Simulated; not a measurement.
SrSi

```
Sr Si
1.0
     3.85915    0.00000    0.00000
     0.00000    3.85915    0.00000
     0.00000    0.00000    3.85915
Sr Si
1 1
Cartesian
  0.0000 0.0000 0.0000
  1.9296 1.9296 1.9296
```

Space group Pm-3m; started from the CsCl prototype, which need not be the ambient phase; changed on purpose from its base cell (volume × 1.040).

The calculation used DFT PBE, scalar-relativistic, plane waves, PAW.

Q: What will maps of the valence pseudo-density and electron localisation function show?

A: Sr–Si (3.34 Å): ρ is about 0.11 e/Å³ halfway; the ELF peaks at about 0.80 in the valence shell of Si, 1.0 Å from its nucleus, and drops to about 0.10 between the two atoms.

Q: Does the calculation make it a metal, or give it a gap?

A: It has no gap at the Fermi level at this level of theory.

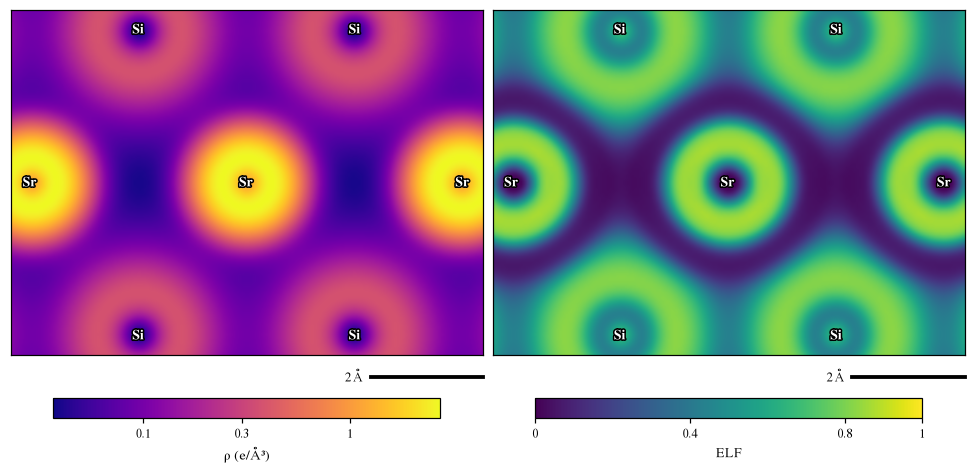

Computed valence pseudo-density and electron localisation function on the (101̄) plane of the conventional cell, in this order. 

The density is the valence pseudo-density of a PAW calculation; it isn't the true density close to the nuclei.

Cost: the PBE single point behind this (2 atoms in its input) took 1.6 s on 2 threads of Arm Neoverse V2, with a peak memory of 0.32 GiB. Command: `dft run input.yaml --threads 2 --pin off --max-ram 2662MiB --backend cpu --events-out ev --progress --plain --runs-dir out`. The host was shared, so the time is rough. The program was a development build.
